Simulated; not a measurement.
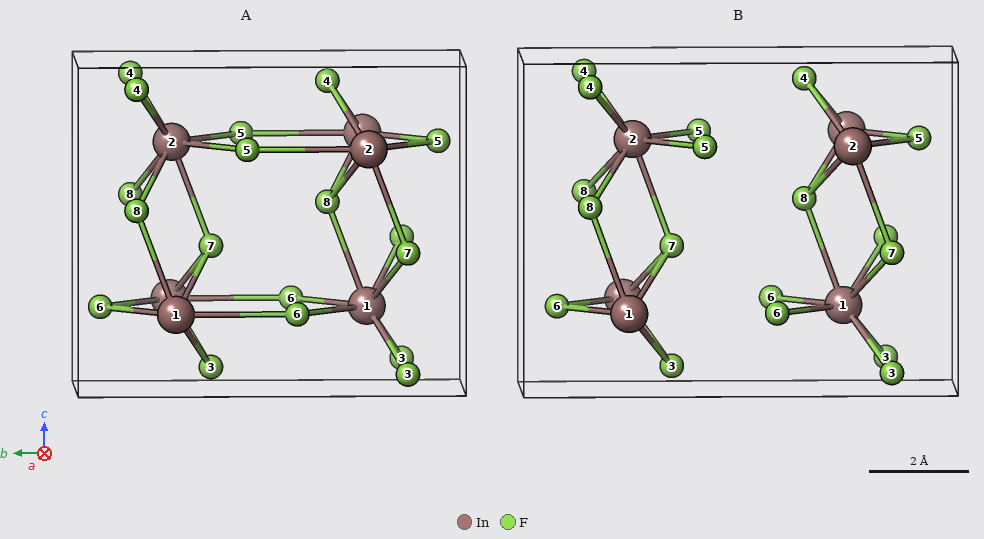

Two geometries of a crystal of InF3 (built on the TbCl3-63 type type), drawn at one scale. One is the start of a relaxation, the other its converged end. The picture is a ball-and-stick view of the conventional cell (2 times the calculation's cell), seen from a free direction. Lengths and directions refer to the drawn axes.

Method: DFT, r2SCAN+rVV10, plane waves, PAW. Settings: plane-wave cutoff 500 eV; k-point mesh 8 × 8 × 4; occupations fermi dirac; smearing width 0.03 eV; no spin polarisation; cell and atoms relaxed; force threshold 0.01 eV/Å; at most 120 steps.

### Which of the two is the end point?

Structure A is the relaxed one. Over 6 accepted moves (7 points after the start) the energy falls by 14.3 meV per atom. The largest force component goes from 0.06 to 0.0016 eV/Å. Pressure: −2.55 GPa at the start and 0.01 GPa at the end. The SCF was repeated once at an unchanged geometry on a basis and grid sized afresh for the cell, which shifted the energy by 1.3 meV per atom at most. The largest moves relative to the cell, 0.15 Å, are those of F5 and F6. F6 goes along +b. Largest moves by element: F 0.15 Å, In 0.07 Å. Cell: a 3.186 → 3.287 Å (+3.2 %), b 8.784 → 7.843 Å (−10.7 %), c 6.777 → 6.693 Å (−1.2 %). Volume −9.0 %. Some distances before and after: In1–F6 2.993 → 2.454 Å, In1–F6 (another image) 2.120 → 2.203 Å, In1–F4 2.308 → 2.260 Å, In1–F3 2.208 → 2.193 Å. Among the angles between lasting bonds that change: In2–F4–In2 92.3° → 97.0°. The space group stays Cmcm (No. 63).

The r2SCAN+rVV10 relaxation behind this (8 atoms in its input) took 4.1 min of wall time on 4 threads of Intel Xeon at 2.5 GHz (Skylake/Cascade Lake), with a peak memory of 1 GiB. Command: `dft run input.yaml --threads 4 --pin off --max-ram 4608MiB --backend cpu --events-out ev --progress --plain --runs-dir out`. The host was shared, so the time is rough. The program was a development build.
